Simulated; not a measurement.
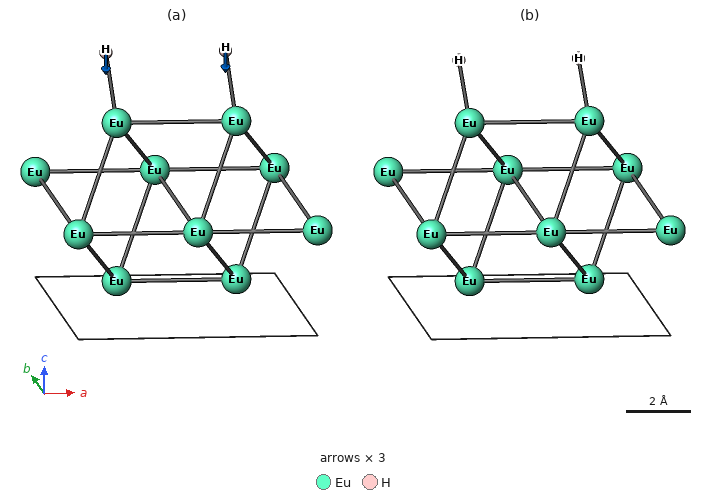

The structure of a slab of composition Eu$_{3}$H (cut from the Im-3m phase) before (left) and after (right) a constrained relaxation, at one scale. The blue arrows give the displacements, 3 times their true length.

Style: ball-and-stick. Shown: the 2 × 1 repeat of the cell, outlined in the plane, without the vacuum, from a free direction.

The slab is the (1 1 0) face of Eu with H on it. 3 atoms are held fixed.

Theory: DFT PBE, scalar-relativistic, plane waves, PAW.

Input
```yaml
crystal:
  lattice:
    - [3.7975493932, 0.0, 0.0]
    - [-1.2658497977, 3.5803639037, 0.0]
    - [0.0, 0.0, 25.2013721908]
  atoms:
    - { symbol: Eu, position: [0.5, 0.5, 0.3372832216], spin: 7.76 }
    - { symbol: Eu, position: [0.0, 0.0, 0.4575091009], spin: 7.72 }
    - { symbol: Eu, position: [0.5, 0.5, 0.5778110832], spin: 7.76 }
    - { symbol: H, position: [0.5, 0.75, 0.6611398791], spin: 1.0 }
basis:
  ecutwfc: 420
kpoints:
  mp_grid: { grid: [8, 8, 1] }
hamiltonian:
  xc: pbe
scf:
  occupations: { method: gaussian, width: 0.1 }
  lower_state_search: "off"
output:
  forces: true
  eigenvalues: true
  populations: true
  write_density: true
  write_potential: true
  elf: true
  volumetric_format: npy
magnetization:
  spin_polarized: true
relax:
  adjacent_minimum: "off"
  f_tol: 0.02
  max_steps: 25
  constraints: [{ sites: [0, 1, 2] }, { site: 3, fix: xy }]
efield:
  axis: 3
  dipole_correction: true
  ramp_width: 0.04
```

Command:
```bash
dft run input.yaml --threads 4 --pin off --max-ram 10240MiB --backend cpu --events-out ev --progress --plain --runs-dir out
```

> What changed between the two?

H4 moves most: 0.29 Å along the normal (−c). Eu stays in place. The cell stays as it was. Some distances before and after: Eu3–H4 2.305 → 2.042 Å. Over 4 geometry steps the energy falls by 0.172 eV per cell of the calculation. The largest force component left free by the constraints goes from 1 to 0.0028 eV/Å. Cost: 2.7 min on 4 threads of Arm Neoverse V2, with other jobs on the host, peak memory 1.2 GiB.

Limits of the set-up: the periodic images lie only 3.8 Å apart, so the values are limited by the cell's size; 4f states are treated without a Hubbard U.
